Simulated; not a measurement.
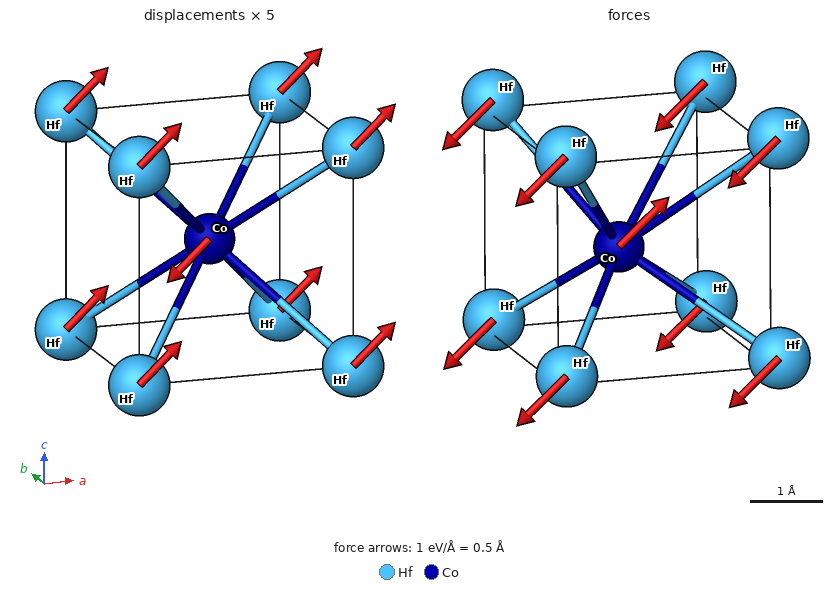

Left: solid HfCo (built on the CsCl type), with red arrows for the displacements applied to it (without the part that the change of the cell carries along). Right: the displaced structure with the computed forces. Besides, the cell is strained by +1.0 % roughly along [1 3 1], +0.8 % roughly along [1 0 −2], −0.8 % along [3 −1 1] (volume +1.0 %). A ball-and-stick model of the cell of the calculation, seen slightly off an axis.

The calculation used an electronic-structure code, DFT r2SCAN, scalar-relativistic, plane waves, PAW. Settings: plane-wave cutoff 500 eV; k-point mesh 10 × 10 × 10; occupations gaussian; smearing width 0.05 eV; collinear spin.

Question: Describe the distortion and the response.

Answer: Atoms are displaced by 0.17 Å relative to the cell: Co 0.17 Å along [−1 0 −1], Hf 0.17 Å along [1 0 1]. No relaxation follows. Some distances before and after: Co–Hf 2.746 → 2.444 to 3.041 Å. The space group (tolerance 0.01 Å) goes from Pm-3m (No. 221) to P1 (No. 1). It costs 166 meV per atom. Pressure: 0.0 GPa before, 3.1 GPa after. The principal stresses (compression positive) are 8.5 GPa roughly along [2 −1 2], 2.6 GPa roughly along [1 3 1], −1.8 GPa along [1 0 −1]. The largest forces, 2 eV/Å, act on Hf and Co; on the Co atom it points roughly along [1 0 1]. The forces point straight back along the displacements (cosine −1.00). The absolute magnetisation per cell goes from 1.95 to 1.75 μB (net moment 0.96 and 1.01 μB).

Time and hardware: of two timed runs behind this (r2SCAN single point; inputs of 2 atoms), the shorter needed 12 s of wall time and the longer 2.9 min, on 2 threads of Arm Neoverse V2. Launch command: `dft run input.yaml --threads 2 --pin off --max-ram 2662MiB --backend cpu --events-out ev --progress --plain --runs-dir out`. The hosts were shared with other jobs. The program was a development build.
